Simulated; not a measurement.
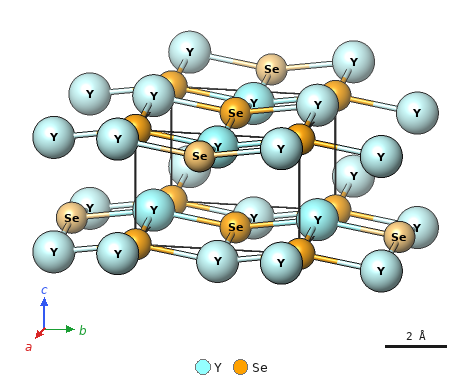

Crystal structure, ball-and-stick style, seen slightly off an axis. The wireframe shows the conventional unit cell. The first bonded neighbours in the surrounding cells are also shown, in fainter colours.

YSe, space group P4/nmm (No. 129), a = 5.562 Å, b = 5.562 Å, c = 3.938 Å, α = 90.00°, β = 90.00°, γ = 90.00°. The model was built from a structure type filled with these elements by a generator (whether the compound takes this form wasn't checked). Earlier steps of the study, as a rule a relaxation of our own, may have changed the cell and positions, so they can lie some per cent off the listed ones. It was run through an electronic-structure code as a DFT input.

This one geometry was computed with an electronic-structure code (DFT, plane waves, PAW) at four levels of theory: LDA, r2SCAN, PBE with spin-orbit coupling and PBEsol.

### Which level gives the highest pressure at this volume, and what does that say about its equilibrium volume?

Highest: r2SCAN (-0.1 GPa) and PBE with spin-orbit coupling (0.0 GPa), which points to the largest equilibrium volume. Lowest, with the smallest volume: LDA (-3.9 GPa). Levels within 0.5 GPa of each other can't be told apart.

### How does the band gap change with the level of theory?

All levels give a metal.

### Collect the results in a table.

| level | cutoff (eV) | k-mesh of the run's cell | gap (eV) | pressure (GPa) |
| --- | --- | --- | --- | --- |
| LDA | 420 | 8×8×6 | metal | -3.9 |
| r2SCAN | 500 | 8×8×6 | metal | -0.1 |
| PBE with spin-orbit coupling | 420 | 8×8×6 | metal | 0.0 |
| PBEsol | 420 | 8×8×6 | metal | -2.4 |

Gaps are taken on the k-mesh, the band path or extra points of each run.

Wall time of the runs with 4 atoms in the input: PBEsol single point, 6.8 s; LDA single point, 6.9 s; r2SCAN single point, 21 s; PBE single point with spin-orbit coupling, 57 s. They ran on 2 threads of Arm Neoverse V2. Launch command: `dft run input.yaml --threads 2 --pin off --max-ram 2662MiB --backend cpu --events-out ev --progress --plain --runs-dir out`. The times give a sense of scale, and aren't a controlled comparison. The hosts were shared, and the program was a development build.
